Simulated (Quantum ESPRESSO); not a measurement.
**Fields calculation, with input and output: MoSe (part 2 of 2)**

The same run, continued: MoSe (2 atoms in the cell); Kohn-Sham DFT of a periodic cell, BLYP, PseudoDojo 0.4 SR PBEsol stringent, no spin polarisation (Quantum ESPRESSO 7.5); cutoff 1414.99 eV, 8×8×8 k-mesh, methfessel-paxton of 0.1 eV. The structure was made by swapping elements on the sites of another compound; it need not be a known phase.

Geometry of the input (Å; fractional positions):
```
0.0000  2.8929  2.8929
2.8929  0.0000  2.8929
2.8929  2.8929  0.0000
Mo 0.0000  0.0000  0.0000
Se 0.5000  0.5000  0.5000
```

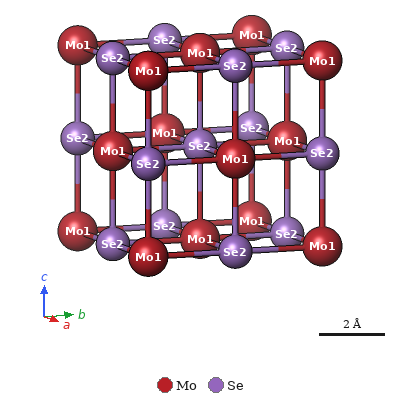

**Figure 1.** The structure (ball-and-stick view of the cell 4 times as large as that of the calculation, set on its symmetry axes, seen slightly off an axis; atoms are numbered from 1 in the order of the input). An atom can appear more than once, as a periodic image.

## The program's output, continued
```
  -196.4701-136.0048-136.0048-136.0048 -49.1628 -36.3344 -36.3344 -36.3299
   -36.3298 -36.3298 -23.2321 -23.2206 -23.2168  -1.5742   7.2888   8.4275
     8.6940  11.5974  11.7428  12.1118  12.7453  14.4226  16.1735  18.8065
    19.4134  19.5837  22.6550

          k = 0.0000-0.1768 0.1768 (  5869 PWs)   bands (ev):

  -196.4701-136.0048-136.0048-136.0048 -49.1633 -36.3344 -36.3343 -36.3299
   -36.3299 -36.3299 -23.2239 -23.2185 -23.2159  -1.8122   8.2374   8.9214
     9.3331  11.3103  11.5623  11.7690  11.8974  13.2653  15.1814  19.9198
    20.0488  21.1952  22.4073

          k = 0.3536 0.0000 0.0000 (  5862 PWs)   bands (ev):

  -196.4701-136.0048-136.0048-136.0048 -49.1629 -36.3344 -36.3343 -36.3300
   -36.3298 -36.3298 -23.2271 -23.2204 -23.2204  -1.6645   7.5173   9.3179
     9.3179  10.6345  11.5260  12.3239  12.3239  12.5469  16.7105  18.5832
    20.3999  21.0541  21.0541

          k = 0.4419 0.0884-0.0884 (  5843 PWs)   bands (ev):

  -196.4701-136.0048-136.0048-136.0048 -49.1626 -36.3344 -36.3343 -36.3300
   -36.3298 -36.3298 -23.2329 -23.2223 -23.2218  -1.5093   7.2465   8.7356
     8.9643  10.8057  11.9191  12.3838  12.5878  13.1823  15.9586  18.7156
    20.0788  20.9576  22.2201

          k =-0.1768-0.5303 0.5303 (  5837 PWs)   bands (ev):

  -196.4701-136.0048-136.0048-136.0048 -49.1623 -36.3343 -36.3343 -36.3299
   -36.3298 -36.3297 -23.2368 -23.2252 -23.2217  -1.3659   7.1108   8.0825
     8.5278  11.2771  12.2350  12.4104  13.2142  13.4058  15.8493  18.2415
    20.1450  20.5553  23.5769

          k =-0.0884-0.4419 0.4419 (  5851 PWs)   bands (ev):

  -196.4701-136.0048-136.0048-136.0048 -49.1623 -36.3344 -36.3343 -36.3299
   -36.3298 -36.3298 -23.2364 -23.2277 -23.2202  -1.3240   6.9842   7.9820
     8.2664  11.8289  12.0792  12.3091  12.9245  14.2106  16.3972  18.2367
    19.6272  19.9309  23.2323

          k = 0.0000-0.3536 0.3536 (  5845 PWs)   bands (ev):

  -196.4701-136.0048-136.0048-136.0048 -49.1625 -36.3344 -36.3343 -36.3298
   -36.3298 -36.3298 -23.2342 -23.2261 -23.2182  -1.4129   6.9946   8.2374
     8.3248  11.7996  12.0672  12.3770  12.3895  14.8515  16.6267  18.4752
    19.0780  19.3418  22.5631

          k = 0.5303 0.0000-0.0000 (  5842 PWs)   bands (ev):

  -196.4701-136.0048-136.0048-136.0048 -49.1623 -36.3343 -36.3343 -36.3300
   -36.3297 -36.3297 -23.2352 -23.2238 -23.2238  -1.4651   7.3010   9.1514
     9.1514  10.3401  11.6986  12.4790  12.4790  12.8686  14.6710  20.2821
    20.3197  21.9437  21.9437

          k =-0.0884-0.6187 0.6187 (  5844 PWs)   bands (ev):

  -196.4701-136.0048-136.0048-136.0048 -49.1622 -36.3343 -36.3343 -36.3300
   -36.3297 -36.3297 -23.2370 -23.2263 -23.2242  -1.3942   7.4365   8.5717
     8.9112  10.6415  12.1371  12.4435  12.4452  12.8967  14.4690  19.8477
    20.4894  22.2656  23.0544

          k =-0.0000-0.5303 0.5303 (  5844 PWs)   bands (ev):

  -196.4701-136.0048-136.0048-136.0048 -49.1621 -36.3343 -36.3343 -36.3299
   -36.3297 -36.3297 -23.2347 -23.2307 -23.2227  -1.3358   7.6785   7.6834
     8.5325  11.2237  12.2588  12.4826  12.6454  13.1298  15.4995  19.1996
    19.9152  21.5422  23.2279

          k =-0.7071 0.0000 0.0000 (  5874 PWs)   bands (ev):

  -196.4701-136.0048-136.0048-136.0048 -49.1621 -36.3342 -36.3342 -36.3300
   -36.3297 -36.3297 -23.2385 -23.2253 -23.2253  -1.4054   7.4723   9.1255
     9.1255  10.2256  11.7728  12.4330  12.4330  12.7347  13.8435  20.2568
    20.9957  23.1856  23.1856

          k = 0.3536 0.1768-0.0000 (  5862 PWs)   bands (ev):

  -196.4701-136.0048-136.0048-136.0048 -49.1628 -36.3344 -36.3343 -36.3299
   -36.3298 -36.3298 -23.2306 -23.2221 -23.2184  -1.5772   7.3435   8.6193
     8.8643  11.2102  11.8436  12.2988  12.3050  13.7620  16.9200  17.9442
    19.5099  20.6912  22.0699

          k =-0.2652-0.4419 0.6187 (  5849 PWs)   bands (ev):

  -196.4701-136.0048-136.0048-136.0048 -49.1624 -36.3344 -36.3343 -36.3299
   -36.3298 -36.3298 -23.2358 -23.2245 -23.2197  -1.3989   6.9964   8.2087
     8.4097  11.5390  12.1138  12.3457  12.8327  14.1963  16.9615  17.4385
    19.4313  20.3315  22.8658

          k =-0.1768-0.3536 0.5303 (  5856 PWs)   bands (ev):

  -196.4701-136.0048-136.0048-136.0048 -49.1623 -36.3344 -36.3343 -36.3298
   -36.3298 -36.3297 -23.2381 -23.2250 -23.2206  -1.3216   6.8709   8.0343
     8.2376  11.8785  12.0004  12.3646  13.4081  13.8725  16.9381  17.4615
    19.6583  19.9253  23.3803

          k =-0.1768-0.5303 0.7071 (  5850 PWs)   bands (ev):

  -196.4701-136.0048-136.0048-136.0048 -49.1623 -36.3343 -36.3343 -36.3299
   -36.3297 -36.3297 -23.2352 -23.2257 -23.2229  -1.4090   7.2756   8.5018
     8.6198  11.0356  12.0782  12.4184  12.4740  13.3630  15.4303  19.1709
    19.6941  21.7379  22.6144

          k =-0.0884-0.4419 0.6187 (  5843 PWs)   bands (ev):

  -196.4701-136.0048-136.0048-136.0048 -49.1622 -36.3343 -36.3343 -36.3299
   -36.3298 -36.3297 -23.2350 -23.2291 -23.2234  -1.3340   7.4361   7.9642
     8.3469  11.4723  12.1510  12.4210  12.7280  12.9988  16.2906  18.7621
    19.7921  20.6395  23.4445

          k = 0.0000-0.3536 0.5303 (  5850 PWs)   bands (ev):

  -196.4701-136.0048-136.0048-136.0048 -49.1622 -36.3344 -36.3343 -36.3298
   -36.3298 -36.3297 -23.2340 -23.2302 -23.2218  -1.3292   7.2242   8.0216
     8.2203  11.8945  11.9272  12.4573  12.4748  13.6448  17.2000  17.9283
    19.3789  20.4031  23.1682

          k =-0.7071 0.1768 0.0000 (  5846 PWs)   bands (ev):

  -196.4701-136.0048-136.0048-136.0048 -49.1621 -36.3343 -36.3342 -36.3300
   -36.3297 -36.3297 -23.2366 -23.2272 -23.2253  -1.3638   7.5801   8.3892
     8.5528  10.9760  12.2125  12.3555  12.4337  12.7297  14.9794  19.8239
    20.3437  21.5116  23.8271

          k =-0.7071 0.3536 0.0000 (  5836 PWs)   bands (ev):

  -196.4701-136.0048-136.0048-136.0048 -49.1621 -36.3343 -36.3342 -36.3298
   -36.3298 -36.3297 -23.2319 -23.2319 -23.2253  -1.3210   7.8754   7.9309
     7.9309  11.9113  11.9113  12.4345  12.4826  12.5987  17.1412  19.0202
    19.6149  19.6149  24.5494

     the Fermi energy is    12.1402 ev

!    total energy              =    -816.77137614 Ry
     estimated scf accuracy    <          6.6E-11 Ry
     smearing contrib. (-TS)   =      -0.00033475 Ry
     internal energy E=F+TS    =    -816.77104140 Ry

     The total energy is F=E-TS. E is the sum of the following terms:
     one-electron contribution =    -658.26037734 Ry
     hartree contribution      =     309.75694062 Ry
     xc contribution           =     -77.55886261 Ry
     ewald contribution        =    -390.70874207 Ry

     convergence has been achieved in  10 iterations

     Forces acting on atoms (cartesian axes, Ry/au):

     atom    1 type  1   force =    -0.00000000   -0.00000000    0.00000000
     atom    2 type  2   force =     0.00000000   -0.00000000    0.00000000

     Total force =     0.000000     Total SCF correction =     0.000000

     Computing stress (Cartesian axis) and pressure

          total   stress  (Ry/bohr**3)                   (kbar)     P=     -151.70
  -0.00103125   0.00000000   0.00000000         -151.70        0.00        0.00
   0.00000000  -0.00103125   0.00000000            0.00     -151.70        0.00
   0.00000000   0.00000000  -0.00103125            0.00        0.00     -151.70

=------------------------------------------------------------------------------=
   JOB DONE.
=------------------------------------------------------------------------------=
```

## File pp_potential.out
```
This program is part of the open-source Quantum ESPRESSO suite
     for quantum simulation of materials; please cite
         "P. Giannozzi et al., J. Phys.:Condens. Matter 21 395502 (2009);
         "P. Giannozzi et al., J. Phys.:Condens. Matter 29 465901 (2017);
         "P. Giannozzi et al., J. Chem. Phys. 152 154105 (2020);
          URL
     in publications or presentations arising from this work. More details at

     ./tmp/pwscf.save/

     IMPORTANT: XC functional enforced from input :
     Exchange-correlation= BLYP
                           (   1   3   1   3   0   0   0)
     Any further DFT definition will be discarded
     Please, verify this is what you really want

     G-vector sticks info
     --------------------
     sticks:   dense  smooth     PW     G-vecs:    dense   smooth      PW
     Sum        1723    1723    499                47039    47039    7239

     Using Slab Decomposition

     Check: negative core charge=   -0.000019

     Calling punch_plot, plot_num =  11
     Writing data to file  potential.dat
     Reading data from file  potential.dat

     Writing data to be plotted to file potential.cube
     Plot Type: 3D                     Output format: Gaussian cube

=------------------------------------------------------------------------------=
   JOB DONE.
=------------------------------------------------------------------------------=
```

## File pp_elf.out
```
This program is part of the open-source Quantum ESPRESSO suite
     for quantum simulation of materials; please cite
         "P. Giannozzi et al., J. Phys.:Condens. Matter 21 395502 (2009);
         "P. Giannozzi et al., J. Phys.:Condens. Matter 29 465901 (2017);
         "P. Giannozzi et al., J. Chem. Phys. 152 154105 (2020);
          URL
     in publications or presentations arising from this work. More details at

     ./tmp/pwscf.save/

     IMPORTANT: XC functional enforced from input :
     Exchange-correlation= BLYP
                           (   1   3   1   3   0   0   0)
     Any further DFT definition will be discarded
     Please, verify this is what you really want

     G-vector sticks info
     --------------------
     sticks:   dense  smooth     PW     G-vecs:    dense   smooth      PW
     Sum        1723    1723    499                47039    47039    7239

     Using Slab Decomposition

     Check: negative core charge=   -0.000019

     Calling punch_plot, plot_num =   8
     Message from routine do_elf_kin:
     elf/kin + US not fully implemented
     Writing data to file  elf.dat
     Reading data from file  elf.dat

     Writing data to be plotted to file elf.cube
     Plot Type: 3D                     Output format: Gaussian cube

=------------------------------------------------------------------------------=
   JOB DONE.
=------------------------------------------------------------------------------=
```

## File pp_potential_ks.out
```
This program is part of the open-source Quantum ESPRESSO suite
     for quantum simulation of materials; please cite
         "P. Giannozzi et al., J. Phys.:Condens. Matter 21 395502 (2009);
         "P. Giannozzi et al., J. Phys.:Condens. Matter 29 465901 (2017);
         "P. Giannozzi et al., J. Chem. Phys. 152 154105 (2020);
          URL
     in publications or presentations arising from this work. More details at

     ./tmp/pwscf.save/

     IMPORTANT: XC functional enforced from input :
     Exchange-correlation= BLYP
                           (   1   3   1   3   0   0   0)
     Any further DFT definition will be discarded
     Please, verify this is what you really want

     G-vector sticks info
     --------------------
     sticks:   dense  smooth     PW     G-vecs:    dense   smooth      PW
     Sum        1723    1723    499                47039    47039    7239

     Using Slab Decomposition

     Check: negative core charge=   -0.000019

     Calling punch_plot, plot_num =   1
     Writing data to file  potential_ks.dat
     Reading data from file  potential_ks.dat

     Writing data to be plotted to file potential_ks.cube
     Plot Type: 3D                     Output format: Gaussian cube

=------------------------------------------------------------------------------=
   JOB DONE.
=------------------------------------------------------------------------------=
```

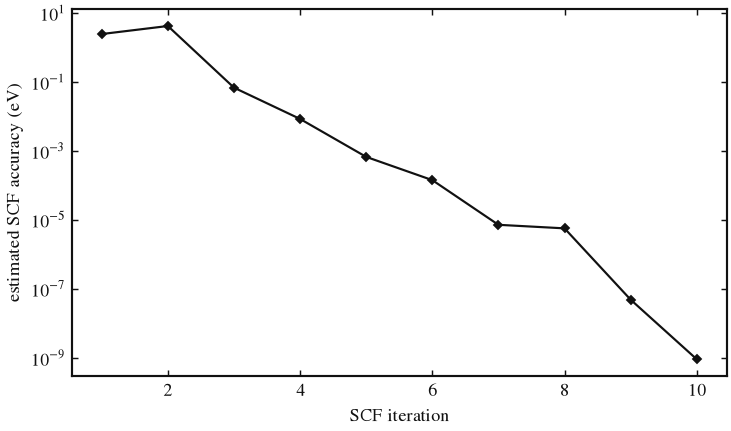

**Figure 2.** Convergence of the self-consistent field: estimated SCF accuracy against the iteration. The field takes 10 iterations in all.

## Results in brief

| quantity | value |
| --- | --- |
| outcome | converged |
| space group (tolerance 0.01 Å) | Fm-3m (225) |
| electrons treated | 38 |
| free energy | −11112.7407 eV |
| Fermi energy | 12.140 eV |
| gap on the k-point mesh | none (metallic) |
| pressure | −15.17 GPa |
| largest force (length of the vector) | under 0.001 eV/Å |
| hardware | 1 thread of Intel Xeon (Sapphire Rapids), 16 GiB of memory available, shared host |
| wall time | 60 s |
| peak memory | 0.16 GiB |

## Remarks

Further notes kept with the run: potentials made for another functional. Points of doubt noted for this run: potentials made for another functional. The cell is under a tension of 15.2 GPa at this level, so it is not at its volume of zero pressure.
